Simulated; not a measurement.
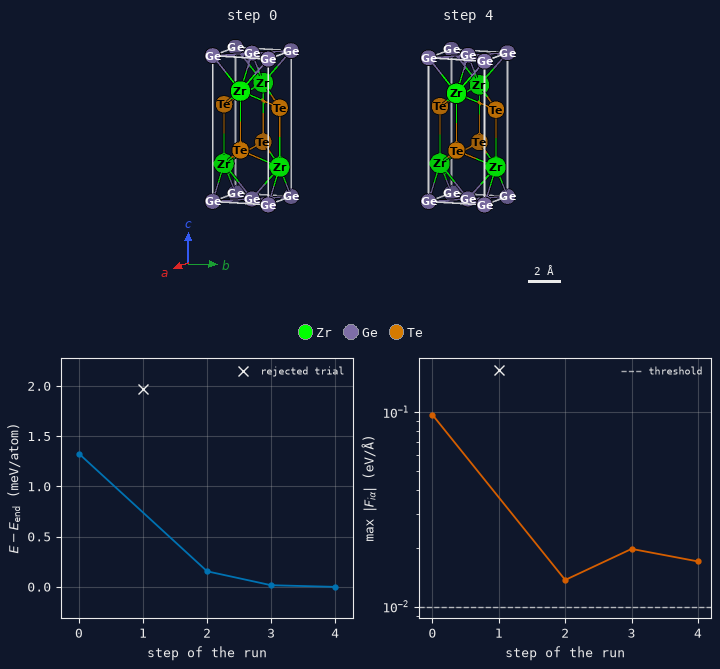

First and last geometry of a relaxation of solid ZrGeTe (built on the PbFCl type), with the history of the run. Style: ball-and-stick. Shown: the cell of the calculation, slightly off an axis.

Case: volume × 0.980.

Method: DFT PBE, spin-orbit coupling, plane waves, PAW. Set-up: plane-wave cutoff 420 eV; k-point mesh 8 × 8 × 4; occupations gaussian; smearing width 0.05 eV; spin-orbit; cell relaxed at fixed volume; force threshold 0.01 eV/Å; at most 40 steps.

Q: Did the run converge, and what did it change?

A: The run was cut off at its time limit before the relaxation converged, so the last structure is only a point on the way. Over 3 accepted moves (4 points after the start) the energy falls by 1.3 meV per atom. The largest force component goes from 0.097 to 0.017 eV/Å. Pressure: 1.89 GPa at the start and 0.93 GPa at the end. The line search rejected the trial step at point 1 of the run. The largest moves relative to the cell, 0.039 Å, are those of Zr atoms. Largest moves by element: Zr 0.039 Å, Te 0.037 Å. Ge stays in place. The drawn cell changes at constant volume: a = b 3.787 → 3.814 Å (+0.7 %), c 9.298 → 9.166 Å (−1.4 %). Some distances before and after: Te–Zr 3.778 → 3.649 Å, Ge–Ge 2.678 → 2.697 Å, Ge–Zr 2.863 → 2.879 Å, Te–Zr 2.944 → 2.954 Å. The space group stays P4/nmm (No. 129).

Limits of the set-up: layers or molecules are held without a dispersion correction, so their spacing is unreliable.

The PBE fixed-volume relaxation with spin-orbit coupling behind this (6 atoms in its input) was stopped at its time limit after 3.8 min of wall time on 4 threads of Arm Neoverse V2, with a peak memory of 1.8 GiB. Launch command: `dft run input.yaml --threads 4 --pin off --max-ram 7168MiB --backend cpu --events-out ev --progress --plain --runs-dir out`. The host was shared, and the program was a development build.
